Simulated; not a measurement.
# Transmission past a defect: Al wire along [100], 5 atoms a period, Mn in place of one Al

What does the defect do to the conductance?

Main program and level: unnamed code; DFT PBE, plane waves, PAW; relaxation of a wire's period, in the first sound run; inputs show where later runs differ.

## 1. Set-up

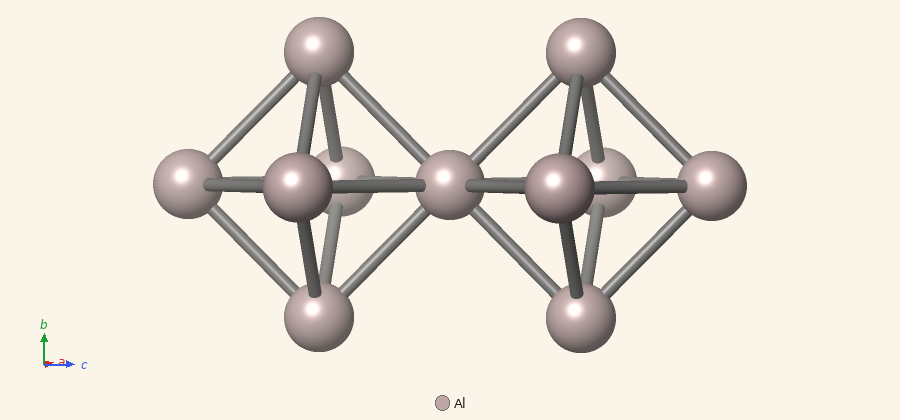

The starting structure, seen from the side, with the c axis across the page (aluminium light grey). 1×1×2 cells are drawn. Some periodic images of atoms are drawn too.

The cell holds 5 atoms: 5 Al. Its edges and angles: a = 10.840 Å, b = 10.840 Å, c = 4.040 Å, α = 90.0°, β = 90.0°, γ = 90.0°. Vacuum lies along a and b. The structure's axis is c.

## 2. Relaxing the period

Band widths follow the bond lengths, so the wire is relaxed first. The atoms and the third cell vector are free; the box across stays fixed as vacuum. A Fermi-Dirac smearing is set since the result may be a metal. The pressure printed is a third of the stress's trace over the whole box, vacuum included; only the stress along the axis is relaxed.

Input file input.yaml:

```yaml
crystal:
  lattice:
    - [10.84, 0.0, 0.0]
    - [0.0, 10.84, 0.0]
    - [0.0, 0.0, 4.04]
  atoms:
    - { symbol: Al, position: [0.5, 0.5, 0.0] }
    - { symbol: Al, position: [0.313653137, 0.5, 0.5] }
    - { symbol: Al, position: [0.5, 0.313653137, 0.5] }
    - { symbol: Al, position: [0.5, 0.686346863, 0.5] }
    - { symbol: Al, position: [0.686346863, 0.5, 0.5] }
kpoints:
  mp_grid: { grid: [1, 1, 20] }
scf:
  occupations: { method: fermi_dirac, width: 0.05 }
hamiltonian:
  xc: pbe
relax:
  cell: { fix: [a, b, alpha, beta, gamma] }
  max_steps: 60
```

On the command line:

```bash
> dft run input.yaml --threads 4 --pin off --max-ram 16384MiB --backend cpu --events-out ev --progress --plain --runs-dir out
```

Numbers of over 12 decimals in the logs are rounded to 6 here.

The program printed:

```text
Engine: dft, aarch64-unknown-linux-gnu
Pseudopotentials: kind: paw
Pseudopotential: Al, paw, valence charge 3, recommended cutoff 420 eV (normal), Al.paw
Functional definition: PBE
  parameter kappa = 0.804
  parameter beta = 0.066725
  exchange = pbe_x(kappa = kappa, mu = beta*pi^2/3)
  correlation = pbe_c(beta = beta)
Crystal: 5 atoms, lattice volume = 474.723 Å³
Basis set: ecut = 420 eV, 9341 PW (Γ), exchange–correlation on 150×150×60 points (8 copies of the dense FFT grid, shifted against one another)
Bands: 13, of which v1, the nominal top of the filled ones, is band 8 counted from 1 (7 counted from 0)
Symmetry: 16 space group operations
Space group: P4/mmm (ITA 123), of the structure as read, at distance tolerance 7.8e-5 Å
k-points: 11 of 20
Non-local potential: Al, projectors of the file, l = 0: 2, l = 1: 2, l = 2: 1
PAW form: soft (Blöchl's): semilocal exchange-correlation on the pseudo side does not see the compensation charge
PAW one-centre angular grid: Al, 110 points (default); XC on 64 Gauss nodes
Initial density: superposition of atomic densities (neutral atoms: chi_scale 0, normalization atom), corrected by the library's trained network
Initial wavefunctions: pseudopotential atomic-orbital guess
Functional: x = pbe(κ = 0.804, μ = 0.219515), c = pbe(β = 0.066725)
SCF iter   1: F=—  HF=-2682.153807 eV  |F-HF|=—  |Δ(HF+E_count)|=         —  Δρ=1.15e-3  dr2=2.09e-2  ethr=1.77e-3  ⟨swp⟩=9.2  Hψ=1141  notcnv=0
preconditioner: auto → LDOS  [metal: Δε(μ)=0.125 eV  Ē_g=4.708 eV  σ=0.050 eV  W_gap=0.43  n_scr=20 (ndim 8)  ℏωp=6.6 eV  f_vac=0.449  D(μ)=3.41/eV (n_scr^D=8)  β→1.0]
SCF iter   2: F=—  HF=-2682.160767 eV  |F-HF|=—  |Δ(HF+E_count)|=   6.96e-3  Δρ=6.21e-4  dr2=8.51e-3  ethr=1.40e-4  ⟨swp⟩=2.7  Hψ=385  notcnv=0
SCF iter   3: F=—  HF=-2682.159405 eV  |F-HF|=—  |Δ(HF+E_count)|=   1.36e-3  Δρ=1.20e-4  dr2=1.62e-4  ethr=5.68e-5  ⟨swp⟩=2.0  Hψ=232  notcnv=0
SCF iter   4: F=—  HF=-2682.159641 eV  |F-HF|=—  |Δ(HF+E_count)|=   2.36e-4  Δρ=2.38e-5  dr2=5.57e-6  ethr=1.08e-6  ⟨swp⟩=2.1  Hψ=229  notcnv=0
SCF iter   5: F=—  HF=-2682.159443 eV  |F-HF|=—  |Δ(HF+E_count)|=   1.98e-4  Δρ=4.71e-6  dr2=2.37e-7  ethr=3.71e-8  ⟨swp⟩=2.1  Hψ=227  notcnv=0
SCF iter   6: F=-2682.159443 eV  HF=-2682.159443 eV  |F-HF|=2.73e-9  |Δ(HF+E_count)|=   1.05e-7  Δρ=8.54e-7  dr2=7.60e-9  ethr=6.67e-10  ⟨swp⟩=5.0  Hψ=518  notcnv=0
SCF 1 converged in 6 iterations: F = -2682.159443 eV  dr2 = 7.60e-9
  greatest PAW one-centre occupation: 0.535 electrons in one spin orbital (limit 2), on the Al atom at site 4 (counted from 0), in its partial waves of l = 0
relax step   1: F+E_penalty+E_count = -2682.15944263 eV  Δ(F+E_penalty+E_count) = +0.000e0 eV  max|allowed force component| = 7.133e-1 eV/Å  Δτ_max = 0.0000 Å  P = -1.146 GPa  Ω = 474.723 Å³  fix = [a, b, alpha, beta, gamma]  reactions: a -1.135, b -1.135 GPa  (6 SCF iters, dr2 threshold 1.00e-7 eV, accepted)
Crystal: 5 atoms, lattice volume = 464.719 Å³
Basis set: ecut = 420 eV, 9133 PW (Γ), exchange–correlation on 150×150×60 points (8 copies of the dense FFT grid, shifted against one another)
Initial density: handed on by an earlier stage of this run
Initial wavefunctions: those handed on with the density
iter 1 solved again at ethr=8.04e-4 eV; its pass at ethr=3.10e-3 eV (dr2=1.21e-1 eV) is discarded
SCF iter   1: F=—  HF=-2682.410605 eV  |F-HF|=—  |Δ(HF+E_count)|=         —  Δρ=2.36e-3  dr2=1.30e-1  ethr=8.04e-4  ⟨swp⟩=1.0  Hψ=1285  notcnv=0
eigensolver tolerance schedule calibrated: the retry pair's looser diagonalisation under-reported the residual by θ = 0.07 (0.13/decade); ethr = c·dr2/N_el runs at the constant in force after the calibration composes with the one it found (an armed cap, an earlier calibration), c = 6.2e-2
preconditioner: auto → LDOS  [metal: Δε(μ)=0.067 eV  Ē_g=5.006 eV  σ=0.050 eV  W_gap=0.32  n_scr=20 (ndim 8)  ℏωp=6.7 eV  f_vac=0.493  D(μ)=3.67/eV (n_scr^D=12)  β→1.0]
SCF iter   2: F=—  HF=-2682.378980 eV  |F-HF|=—  |Δ(HF+E_count)|=   3.16e-2  Δρ=1.51e-3  dr2=3.02e-2  ethr=5.41e-4  ⟨swp⟩=3.0  Hψ=324  notcnv=0
SCF iter   3: F=—  HF=-2682.376677 eV  |F-HF|=—  |Δ(HF+E_count)|=   2.30e-3  Δρ=2.96e-4  dr2=1.64e-3  ethr=1.25e-4  ⟨swp⟩=2.9  Hψ=370  notcnv=0
SCF iter   4: F=—  HF=-2682.376582 eV  |F-HF|=—  |Δ(HF+E_count)|=   9.48e-5  Δρ=5.78e-5  dr2=3.86e-5  ethr=6.80e-6  ⟨swp⟩=2.5  Hψ=220  notcnv=0
SCF iter   5: F=—  HF=-2682.376437 eV  |F-HF|=—  |Δ(HF+E_count)|=   1.45e-4  Δρ=7.98e-6  dr2=4.73e-7  ethr=2.08e-9  ⟨swp⟩=4.3  Hψ=664  notcnv=0
SCF iter   6: F=-2682.376437 eV  HF=-2682.376437 eV  |F-HF|=1.16e-8  |Δ(HF+E_count)|=   4.86e-7  Δρ=1.16e-6  dr2=9.69e-9  ethr=1.97e-9  ⟨swp⟩=3.0  Hψ=537  notcnv=0
SCF 2 converged in 6 iterations: F = -2682.376437 eV  dr2 = 9.69e-9
  greatest PAW one-centre occupation: 0.533 electrons in one spin orbital (limit 2), on the Al atom at site 4 (counted from 0), in its partial waves of l = 0
relax step   2: F+E_penalty+E_count = -2682.37643733 eV  Δ(F+E_penalty+E_count) = -2.170e-1 eV  max|allowed force component| = 3.636e-2 eV/Å  Δτ_max = 0.1114 Å  P = -0.216 GPa  Ω = 464.719 Å³  energy of the carried Pulay correction = +5.330e-4 eV  fix = [a, b, alpha, beta, gamma]  reactions: a -0.092, b -0.092 GPa  (6 SCF iters, dr2 threshold 5.00e-7 eV, accepted)
Crystal: 5 atoms, lattice volume = 455.910 Å³
Basis set: ecut = 420 eV, 8957 PW (Γ), exchange–correlation on 150×150×60 points (8 copies of the dense FFT grid, shifted against one another)
iter 1 solved again at ethr=5.04e-5 eV; its pass at ethr=3.10e-3 eV (dr2=7.56e-3 eV) is discarded
SCF iter   1: F=—  HF=-2682.399685 eV  |F-HF|=—  |Δ(HF+E_count)|=         —  Δρ=5.91e-4  dr2=7.66e-3  ethr=5.04e-5  ⟨swp⟩=1.0  Hψ=1251  notcnv=0
preconditioner: auto → LDOS  [metal: Δε(μ)=0.145 eV  Ē_g=4.981 eV  σ=0.050 eV  W_gap=0.49  n_scr=20 (ndim 8)  ℏωp=6.7 eV  f_vac=0.488  D(μ)=3.33/eV (n_scr^D=8)  β→1.0]
SCF iter   2: F=—  HF=-2682.397982 eV  |F-HF|=—  |Δ(HF+E_count)|=   1.70e-3  Δρ=3.31e-4  dr2=1.52e-3  ethr=5.04e-5  ⟨swp⟩=2.0  Hψ=189  notcnv=0
SCF iter   3: F=—  HF=-2682.397810 eV  |F-HF|=—  |Δ(HF+E_count)|=   1.72e-4  Δρ=8.31e-5  dr2=1.22e-4  ethr=1.02e-5  ⟨swp⟩=2.2  Hψ=204  notcnv=0
SCF iter   4: F=—  HF=-2682.397661 eV  |F-HF|=—  |Δ(HF+E_count)|=   1.49e-4  Δρ=2.21e-5  dr2=5.68e-6  ethr=8.16e-7  ⟨swp⟩=2.5  Hψ=220  notcnv=0
SCF iter   5: F=-2682.397661 eV  HF=-2682.397661 eV  |F-HF|=7.57e-9  |Δ(HF+E_count)|=   2.03e-7  Δρ=2.72e-6  dr2=6.32e-8  ethr=3.33e-9  ⟨swp⟩=3.9  Hψ=609  notcnv=0
SCF 3 converged in 5 iterations: F = -2682.397661 eV  dr2 = 6.32e-8
relax step   3: F+E_penalty+E_count = -2682.39766097 eV  Δ(F+E_penalty+E_count) = -2.122e-2 eV  max|allowed force component| = 4.149e-2 eV/Å  Δτ_max = 0.0086 Å  P = -0.128 GPa  Ω = 455.910 Å³  energy of the carried Pulay correction = +1.012e-3 eV  fix = [a, b, alpha, beta, gamma]  reactions: a -0.086, b -0.086 GPa  (5 SCF iters, dr2 threshold 5.00e-7 eV, accepted)
[...]
relax step   4: F+E_penalty+E_count = -2682.40614688 eV  Δ(F+E_penalty+E_count) = -8.486e-3 eV  max|allowed force component| = 1.887e-2 eV/Å  Δτ_max = 0.0160 Å  P = -0.108 GPa  Ω = 447.516 Å³  energy of the carried Pulay correction = +1.477e-3 eV  fix = [a, b, alpha, beta, gamma]  reactions: a -0.119, b -0.119 GPa  (6 SCF iters, dr2 threshold 1.13e-7 eV, accepted)
[...]
relax step   5: F+E_penalty+E_count = -2682.40991655 eV  Δ(F+E_penalty+E_count) = -3.770e-3 eV  max|allowed force component| = 1.119e-2 eV/Å  Δτ_max = 0.0118 Å  P = -0.099 GPa  Ω = 441.591 Å³  energy of the carried Pulay correction = +1.810e-3 eV  fix = [a, b, alpha, beta, gamma]  reactions: a -0.132, b -0.132 GPa  (6 SCF iters, dr2 threshold 2.22e-8 eV, accepted)
[...]
relax step   6: F+E_penalty+E_count = -2682.40884462 eV  Δ(F+E_penalty+E_count) = +1.072e-3 eV  max|allowed force component| = 3.395e-2 eV/Å  Δτ_max = 0.0098 Å  P = -0.092 GPa  Ω = 437.104 Å³  energy of the carried Pulay correction = +2.065e-3 eV  fix = [a, b, alpha, beta, gamma]  (6 SCF iters, dr2 threshold 7.83e-9 eV, rejected (line search))
[...]
relax step   7: F+E_penalty+E_count = -2682.41017869 eV  Δ(F+E_penalty+E_count) = -2.621e-4 eV  max|allowed force component| = 2.476e-3 eV/Å  Δτ_max = 0.0023 Å  P = -0.100 GPa  Ω = 440.609 Å³  energy of the carried Pulay correction = +1.865e-3 eV  fix = [a, b, alpha, beta, gamma]  reactions: a -0.145, b -0.145 GPa  (7 SCF iters, accepted)
Basis set: ecut = 420 eV, 8629 PW (Γ), exchange–correlation on 150×150×54 points (8 copies of the dense FFT grid, shifted against one another)
Initial wavefunctions: pseudopotential atomic-orbital guess (no wavefunctions were taken with the density)
iter 1 solved again at ethr=8.44e-7 eV; its pass at ethr=3.10e-3 eV (dr2=1.27e-4 eV) is discarded
SCF iter   1: F=—  HF=-2682.409264 eV  |F-HF|=—  |Δ(HF+E_count)|=         —  Δρ=1.74e-5  dr2=1.27e-7  ethr=8.44e-7  ⟨swp⟩=3.6  Hψ=1558  notcnv=0
eigensolver tolerance schedule: the retry pair's looser diagonalisation over-reported the residual by 999.70 of it (diagonalisation noise at 0.37 of the residual, at the tolerance the schedule requests for it); recorded, not acted on — ethr = c·dr2/N_el stays at c = 1.0e-1
preconditioner: auto → LDOS  [insulator: Δε(μ)=0.180 eV  Ē_g=4.984 eV  σ=0.050 eV  W_gap=0.70  n_scr=20 (ndim 8)  ℏωp=6.9 eV  f_vac=0.485  D(μ)=2.10/eV (n_scr^D=8)  ε∞_Penn≈2.9  β→1.0]
SCF iter   2: F=—  HF=-2682.409165 eV  |F-HF|=—  |Δ(HF+E_count)|=   9.93e-5  Δρ=1.26e-6  dr2=1.75e-8  ethr=8.43e-10  ⟨swp⟩=3.4  Hψ=313  notcnv=0
SCF iter   3: F=—  HF=-2682.409165 eV  |F-HF|=—  |Δ(HF+E_count)|=   2.37e-9  Δρ=4.72e-7  dr2=4.37e-9  ethr=1.16e-10  ⟨swp⟩=2.1  Hψ=205  notcnv=0
SCF iter   4: F=-2682.409165 eV  HF=-2682.409165 eV  |F-HF|=3.64e-12  |Δ(HF+E_count)|=  1.11e-10  Δρ=6.82e-8  dr2=4.34e-11  ethr=1.00e-12  ⟨swp⟩=4.9  Hψ=665  notcnv=0
SCF 8 converged in 4 iterations: F = -2682.409165 eV  dr2 = 4.34e-11
relax step   8: F+E_penalty+E_count = -2682.40916460 eV  Δ(F+E_penalty+E_count) = +1.014e-3 eV  max|allowed force component| = 2.441e-3 eV/Å  Δτ_max = 0.0000 Å  P = -0.105 GPa  Ω = 440.609 Å³  fix = [a, b, alpha, beta, gamma]  reactions: a -0.148, b -0.148 GPa  stress off target by 1.90e-2 GPa on what of the cell is left free  SCF on the basis re-selected at this cell (its energy is not comparable with the rows above)  (4 SCF iters)
basis re-selected at this cell: Δ(F+E_penalty+E_count) = +1.014e-3 eV, ΔP = -0.004 GPa vs the last step (what re-selecting the basis moved, of the pressure what is left beyond the Pulay correction that the steps carried, after the strain that the cell walked since its last selection, with what the two solves' SCF thresholds leave and, on support functions, any second-order correction that the steps lacked; it is no measure of the basis error at this ecutwfc). The dense FFT grid was sized anew with the basis: this SCF ran on 75×75×27 points, the steps before it on 75×75×30, so part of this shift can come from that change (see relax.cell in the input reference). [rest of the remark cut]
SCF converged after 4 iterations
Free energy (F): -2682.409165 eV
Harris-Foulkes:  -2682.409165 eV  (|F-HF|=3.64e-12)
Internal energy: -2682.390365 eV  (E = F + TS)
E sigma→0 (E₀):  -2682.399765 eV
Entropy (-TS):   -0.018800 eV (-3.760 meV/atom)
Fermi energy:    -1.946984 eV
--- Per-component energies (eV) ---
  E_band       = -77.038534
  E_kinetic    = 96.921120
  E_local      = -714.166740  (includes V_loc(G=0)·N_el)
  E_nonlocal   = 56.351196
  E_hartree    = 316.151434
  E_xc         = -188.049472
  E_vxc        = -130.165922  (∫ρ·V_xc dr)
  E_paw        = -2336.478082  (= ΣΔE_a)
  E_vpaw       = -18.280930  (= ΣTr[D̂ρ^β])
  E_aug_tail   = -0.000010  (compensation charges beyond the density's cutoff)
  E_ewald      = 86.880189
  E_smearing   = -0.018800  (= −TS)
  E_closure    = -0.000000  (closes the sum)
  Σ components = -2682.409165   (vs F -2682.409165, Δ=0.00e0)
--- Forces (eV/Å), atoms counted from 1 ---
  atom   1  Al     0.00000000     0.00000000     0.00000000
  atom   2  Al    -0.00244053     0.00000000     0.00000000
  atom   3  Al     0.00000000    -0.00244053     0.00000000
  atom   4  Al     0.00000000     0.00244053     0.00000000
  atom   5  Al     0.00244053     0.00000000     0.00000000
  max |Σ_I F_I| component: 4.34e-19 eV/Å
--- Stress (GPa, compression-positive) ---
       -0.147608       0.000000       0.000000
        0.000000      -0.147608       0.000000
        0.000000       0.000000      -0.018985
  P = ⅓ Tr σ = -0.1047 GPa (-1.047 kbar)
--- Relaxed structure (7 steps of the walk, 6 accepted, 1 SCFs on fresh bases) ---
  F+E_penalty+E_count = -2682.40916460 eV   max|allowed force component| = 2.441e-3 eV/Å   (the final SCF, on the basis selected at the relaxed cell)
  cell:  # Å, volume = 440.6088 Å³
    - [10.84, 0.0, 0.0]
    - [0.0, 10.84, 0.0]
    - [0.0, 0.0, 3.749683]
  atoms:
    - { symbol: Al, position: [0.5, 0.5, 0.0] }
    - { symbol: Al, position: [0.320363, 0.5, 0.500000] }
    - { symbol: Al, position: [0.5, 0.320363, 0.500000] }
    - { symbol: Al, position: [0.5, 0.679637, 0.500000] }
    - { symbol: Al, position: [0.679637, 0.5, 0.500000] }
```

Wall time 11 s (4 threads of Arm Neoverse V1, shared host); peak memory 0.65 GiB; 41 s of CPU time.

The steps of the relaxation:

| step | energy less that of the first step (eV) | largest force component (eV/Å) | pressure (GPa) | volume (Å³) |
| --- | --- | --- | --- | --- |
| 1 | 0.0000 | 0.7133 | -1.15 | 474.72 |
| 2 | -0.2170 | 0.0364 | -0.22 | 464.72 |
| 3 | -0.2382 | 0.0415 | -0.13 | 455.91 |
| 4 | -0.2467 | 0.0189 | -0.11 | 447.52 |
| 5 | -0.2505 | 0.0112 | -0.10 | 441.59 |
| 6 | -0.2494 | 0.0339 | -0.09 | 437.10 |
| 7 | -0.2507 | 0.0025 | -0.10 | 440.61 |
| 8* | -0.2497 | 0.0024 | -0.10 | 440.61 |

Relaxation steps marked * repeat the geometry before them on a plane-wave basis chosen anew for their cell, so energy and pressure can jump there. Relaxation step 6 was tried and not accepted.

The run keeps the 16 symmetry operations that it works with, so distortions that break them were not tested.

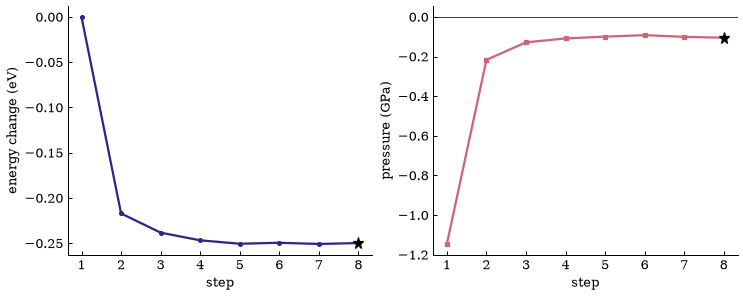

Energy and pressure along the relaxation. Stars mark steps on a basis chosen anew.

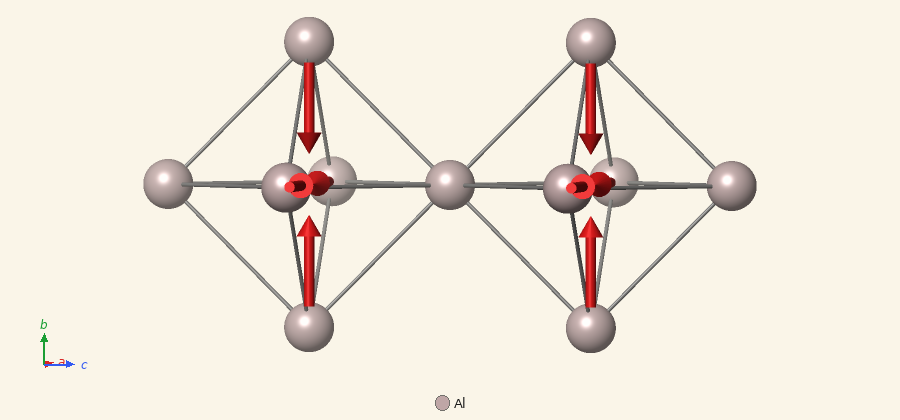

Displacements in the relaxation, exaggerated, measured against the changing cell; the longest in the cell stands for 0.07 Å. 1×1×2 cells are drawn. Some periodic images of atoms are drawn too.

```csv
cell as run,before,after,change
c (Å),4.040,3.750,-7.2 %
```

The atoms that moved most (Å, along periodic axes as changes of fractional coordinates times the final cell, across vacuum about the mean position):

```csv
atom,dx,dy,dz,length
Al2,0.073,0.000,0.000,0.073
Al3,0.000,0.073,0.000,0.073
Al4,0.000,-0.073,0.000,0.073
Al5,-0.073,0.000,0.000,0.073
```

This step gave:

```yaml
energy_at_zero_smearing: -2682.3998 eV
cell_length_along_the_wire: 3.750 Å
```

The cell's length comes to 3.750 Å with spin left out.

(Continued in part 2 of 5.)

[Logs are printed without paths, hosts, clocks, repeated set-up lines and the standing remarks that a program may print on its own settings, such as how far it seeks lower states.]

[Hosts, paths, dates, database ids (printed as entryN), source tags and the programs' standing remarks are cut or masked in the printed files.]
